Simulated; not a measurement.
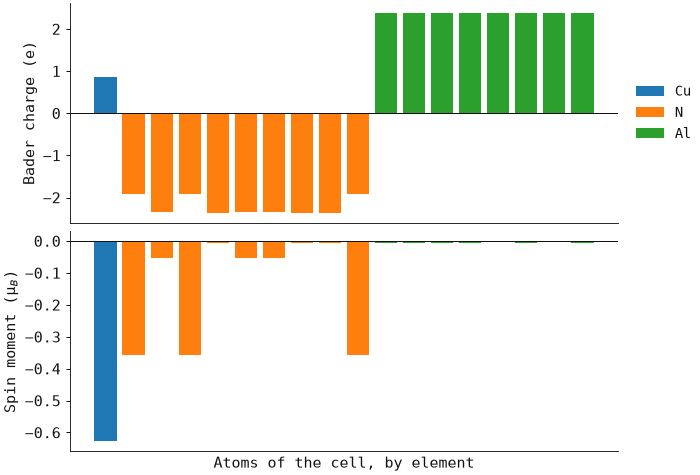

Bader charges of the atoms (positive: electrons lost), with their spin moments below.

Calculation on Al$_{8}$CuN$_{9}$ (slab), 18 atoms in the cell.

DFT with PBE, PAW plane waves, Ueff = 3.27 eV on Cu d, spin-polarised, 3×3×1 k mesh, 420 eV cutoff, Fermi-Dirac smearing of 0.1 eV.

### Which way does charge flow, and how much?

The Bader charges are Al +2.38 e, Cu +0.86 e and N from −2.37 to −1.93 e. Summed over the cell, Al gives up most (19.1 e) and N takes most (19.9 e).

### Are all N atoms alike?

The charges of the N atoms differ by up to 0.45 e, so they sit on unlike sites.

The atoms aren't at rest in this cell (largest force 1.1 eV/Å), so the relaxed material can differ.

Timing: the run behind this (18 atoms in its input) took 2 min on 4 threads (processor not recorded). The program was a development build.
